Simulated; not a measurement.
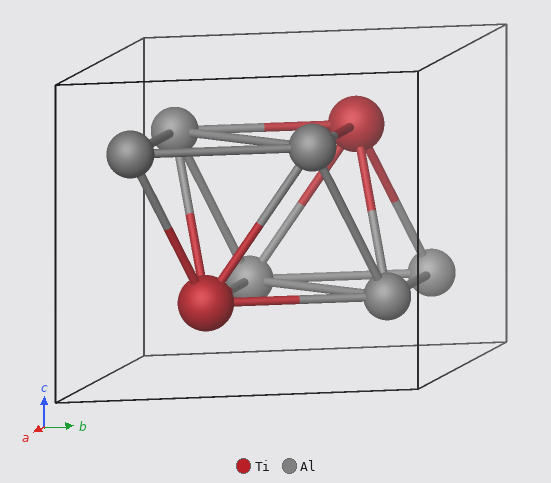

The structure above is drawn in ball-and-stick style and viewed slightly off an axis. The edges of the conventional unit cell are marked. Cell: a = 5.57 Å, b = 5.57 Å, c = 4.73 Å, α = 90.00°, β = 90.00°, γ = 120.00°.

The model was built from a structure type filled with these elements by a generator (whether the compound takes this form wasn't checked). Earlier steps of the study may have refined or changed the cell and positions. It went into a calculation with the program.

**Caption:**

The solid is TiAl3. It belongs to space group P6_3/mmc (No. 194) and has a primitive hexagonal lattice. In the cell are 2 Ti, 6 Al, which makes 2 formula units. The coordination shell of Ti holds twelve Al in an anticuboctahedral arrangement at about 2.8 to 2.9 Å. About every Al there are eight Al and four Ti in an anticuboctahedral arrangement (about 2.8 to 2.9 Å to Al, 2.8 to 2.9 Å to Ti). The bonds build a three-dimensional framework.

Results below were computed with DFT PBE, scalar-relativistic, plane waves, PAW; the settings were a cutoff energy of 420 eV, 12×12×8 k-mesh, Gaussian smearing of 0.1 eV, no spin polarisation.

**Classify it as metallic or gapped, with the value.**

No gap: in this calculation bands cross the Fermi level.

**How are the electrons shared out in a Bader analysis?**

Ti +0.77 e; Al -0.26 e.

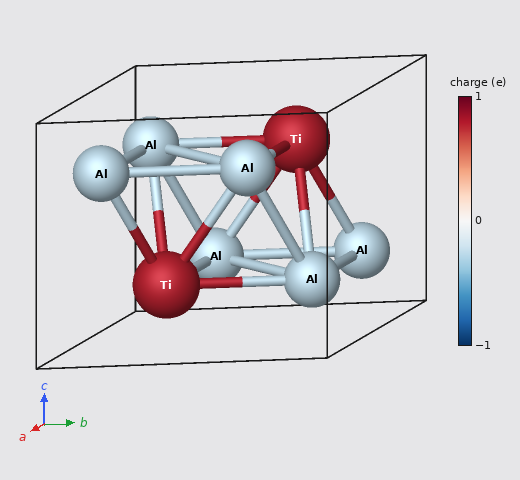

The atoms coloured by those charges. The run's cell of 8 atoms is drawn.

**Does the calculation find this structure at rest?**

Yes. All forces vanish to within 0.01 eV/Å. The pressure is 0.0 GPa, close to zero.

Time and hardware: the PBE single point behind this (8 atoms in its input) took 92 s on one thread of AMD EPYC 9R45 (Zen 5), with a peak memory of 0.81 GiB. Launch command: `dft run input.yaml --threads 1 --pin off --max-ram 2560MiB --backend cpu --events-out ev --progress --plain --runs-dir out`. The host was shared with other jobs. The program was a development build.
